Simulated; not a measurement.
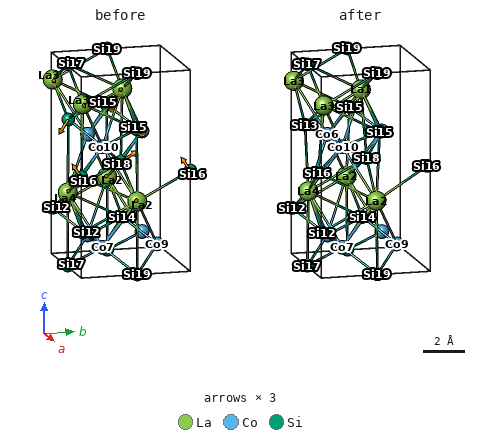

The structure of a defect cell of composition La4Co7Si8 before (left) and after (right) a relaxation, at one scale. The orange arrows give the displacements, 3 times their true length.

The picture is a ball-and-stick view of the cell of the calculation (origin shifted), seen slightly off an axis.

Atoms near the defect were shaken at random by about 0.05 Å in each direction, so part of the fall in energy undoes that.

Computed with DFT PBEsol, scalar-relativistic, plane waves, PAW. Settings: plane-wave cutoff 420 eV; k-point mesh 4 × 4 × 2; occupations gaussian; smearing width 0.05 eV; mesh shifted by (0.5, 0.5, 0.5); no spin polarisation; atoms relaxed in a fixed cell; force threshold 0.03 eV/Å; at most 40 steps.

Question: Summarise the run.

Answer: The largest move is that of a Si atom, 0.38 Å roughly along [2 2 1]. Largest moves by element: Si 0.38 Å, La 0.09 Å, Co 0.01 Å. The cell doesn't change. Among the contacts that change: Si–Si 3.674 → 3.055 Å, Si–Si 3.566 → 3.055 Å, Si–Si 3.479 → 3.055 Å, La–Si 3.706 → 3.435 Å. The energy falls by 0.397 eV per cell of the calculation in 6 accepted moves (7 points after the start). The largest force component goes from 1 to 0.011 eV/Å. 1 step only repeated the SCF at the same geometry. Cost: 2.4 min on 8 threads of Arm Neoverse V1 (shared host), peak memory 1.8 GiB.

Limits of the set-up: the periodic images lie only 5.5 Å apart, so the values are limited by the cell's size; an element that often carries a moment was run without spin polarisation.
